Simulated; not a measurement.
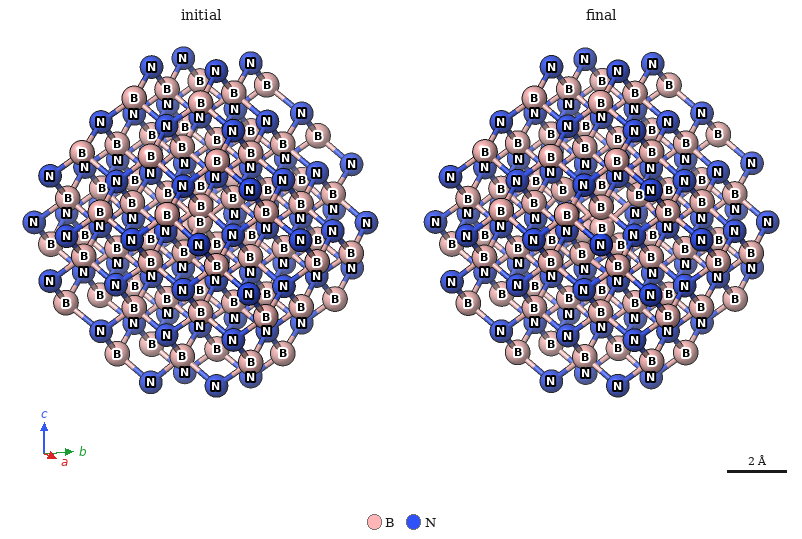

The structure of a defect cell of composition B$_{33}$N$_{31}$ (cell charge +2) before (left) and after (right) a relaxation, at one scale.

Style: ball-and-stick. Shown: the atoms within 5.8 Å of the atom that moves most (axes of the cell of the calculation, reduced to other axes (origin shifted)), slightly off an axis. Lengths and directions refer to the drawn axes.

Computed with DFT, PBEsol, PAW, plane waves. Set-up: plane-wave cutoff 420 eV; k-point mesh 1 × 1 × 1; mesh shifted by (0.25, 0.25, 0.25); no spin polarisation; atoms relaxed in a fixed cell; force threshold 0.03 eV/Å; at most 80 steps.

Q: Summarise the run.

A: The energy falls by 3.846 eV per cell of the calculation in 14 geometry steps. The largest force component goes from 4.5 to 0.024 eV/Å. A B atom moves most: 0.24 Å roughly along [−1 1 −3]. By element the largest moves are B 0.24 Å, N 0.08 Å. The cell doesn't change. Among the contacts that change: B–B 1.548 → 1.916 Å, B–B 1.537 → 1.673 Å, B–N 1.503 → 1.621 Å, B–N 1.611 → 1.506 Å. Bond angles that change, for instance: B–B–B 109.1° → 126.5°, B–B–N 111.5° → 96.8°, B–B–N 108.7° → 94.8°.

Limits of the set-up: the periodic images lie only 7.2 Å apart, so the values are limited by the cell's size; the cell is charged, on a uniform background, and energies carry no finite-size correction.

Timing: the PBEsol relaxation behind this (64 atoms in its input) took 46 s (wall time) on 7 threads of Arm Neoverse V2. Launch command: `dft run in.yaml --threads 7 --pin off --max-ram 13300MiB --runs-dir r --events-out ev --progress --plain`. The host was shared, so the time is rough. The program was a development build.
